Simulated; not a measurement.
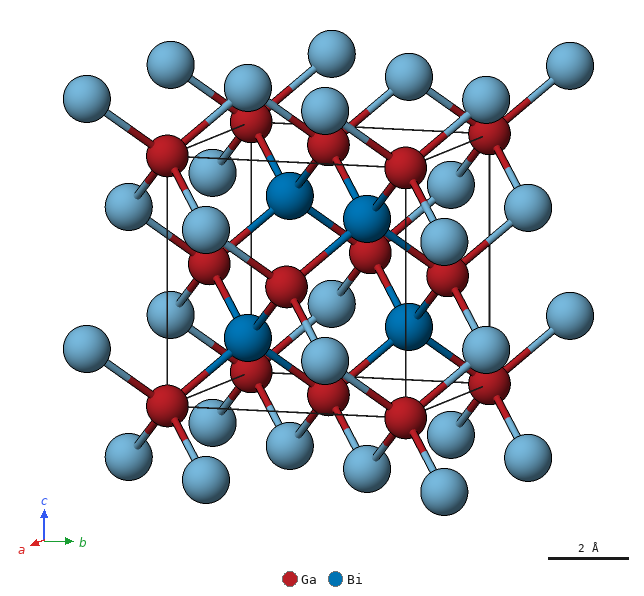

A ball-and-stick rendering, viewed slightly off an axis. Lines trace the edges of the conventional unit cell. The first bonded neighbours in the surrounding cells are also shown, in fainter colours.

GaBi, zinc blende (sphalerite type), space group F-43m (No. 216), a = 6.358 Å, b = 6.358 Å, c = 6.358 Å, α = 90.00°, β = 90.00°, γ = 90.00°. Origin of the cell: a structure type filled with these elements by a generator (whether the compound takes this form wasn't checked). Earlier steps of the study, as a rule a relaxation of our own, may have changed the cell and positions, so they can lie some per cent off the listed ones. It went into a calculation with the program.

This one geometry was computed with an electronic-structure code (DFT, plane waves, PAW) at four levels of theory: r2SCAN, LDA, PBE and PBE with spin-orbit coupling. It was relaxed beforehand with r2SCAN.

Which level gives the highest pressure at this volume, and what does that say about its equilibrium volume?

Answer. Highest: PBE with spin-orbit coupling (2.4 GPa), which points to the largest equilibrium volume. Lowest, with the smallest volume: LDA (-1.8 GPa). Levels within 0.5 GPa of each other can't be told apart.

How does the band gap change with the level of theory?

Answer. All levels give a metal.

Collect the results in a table.

Answer.
| level | cutoff (eV) | k-mesh of the run's cell | gap (eV) | pressure (GPa) |
| --- | --- | --- | --- | --- |
| r2SCAN | 500 | 8×8×8 | metal | -0.1 |
| LDA | 420 | 8×8×8 | metal | -1.8 |
| PBE | 420 | 8×8×8 | metal | 1.8 |
| PBE with spin-orbit coupling | 420 | 8×8×8 | metal | 2.4 |

Gaps are taken on the k-mesh, the band path or extra points of each run.

Time and hardware: 4 timed runs behind this (inputs of 2 atoms) needed 2.7 to 14 s of wall time each, on 2 threads of Arm Neoverse V1. Among them: LDA single point, 2.7 s; PBE band structure, 4.2 s; r2SCAN single point, 7.2 s. Launch command: `dft run input.yaml --threads 2 --pin off --max-ram 2211MiB --backend cpu --events-out ev --progress --plain --runs-dir out`. This isn't a like-for-like benchmark. The hosts were shared with other jobs. The program was a development build.
